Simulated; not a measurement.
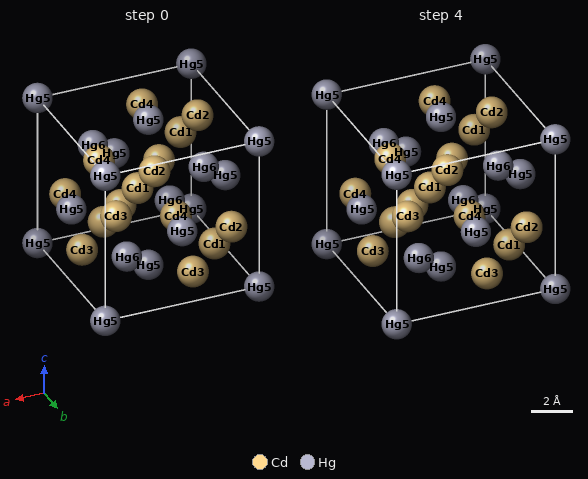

The structure of crystalline Cd₂Hg (built on the cubic Laves (C15)_227 type) before (left) and after (right) a relaxation, at one scale.

A spheres-only model of the conventional cell (4 times the calculation's cell), seen from a free direction. Lengths and directions refer to the drawn axes.

Case: cubic Laves (C15) type (Fd-3m, No. 227).

The calculation used an electronic-structure code, DFT PBE, scalar-relativistic, plane waves, PAW. (plane-wave cutoff 420 eV; k-point mesh 8 × 8 × 8; occupations gaussian; smearing width 0.1 eV; no spin polarisation; cell and atoms relaxed; force threshold 0.01 eV/Å; at most 80 steps)

Describe what moved and what it gained.

The energy falls by 17.6 meV per atom in 3 accepted moves (4 points after the start). All forces vanish by symmetry, so only the cell relaxes. The pressure goes from 2.94 to −0.02 GPa. At 1 point the geometry stayed and the basis and grid were re-selected for the new cell (energy shift of 0.7 meV per atom at most each time). No atom moves by more than 0.005 Å relative to the cell. The volume changes by +9.5 %, with a = b = c 8.229 → 8.482 Å (+3.1 %). Near-neighbour distances that change, for instance: Hg5–Hg6 3.563 → 3.673 Å, Cd1–Hg5 3.411 → 3.516 Å, Cd1–Cd2 2.909 → 2.999 Å. The space group stays Fd-3m (No. 227). The run took 85 s on 1 thread of Arm Neoverse V1 (shared host), peak memory 0.56 GiB.
